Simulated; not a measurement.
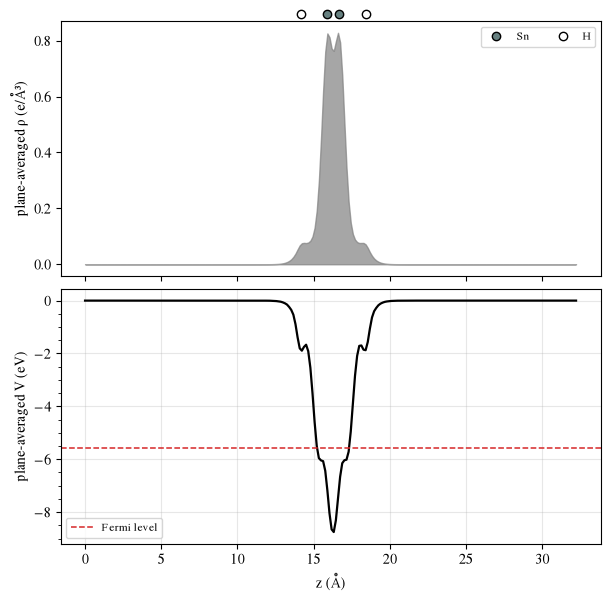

Figure. SnH (slab). Plane average of the electrostatic potential energy of an electron and of the valence pseudo-density across the slab. Circles mark the heights of the atoms.

Started from the chair-type functionalised monolayer prototype, which need not be the ambient phase.

Theory: DFT, PBE0, plane waves, PAW.

In a PAW calculation such maps are meaningful between the atoms, not at the nuclei.

How far above the Fermi level of the calculation is the vacuum level?

Answer. 5.6 eV. The slab has a gap, so where the Fermi level lies in it, or at its edge, is a convention, and this isn't a work function in the metallic sense.

What are the slab's thickness and the vacuum gap?

Answer. The outermost nuclei are 4.3 Å apart, in 4 atomic planes; the rest of the cell's height, 28.1 Å, is vacuum.

Cost: the PBE0 single point behind this (4 atoms in its input) took 5.7 min of wall time on 4 threads of Arm Neoverse V2, with a peak memory of 3.6 GiB. The host was shared, so the time is rough. The program was a development build.
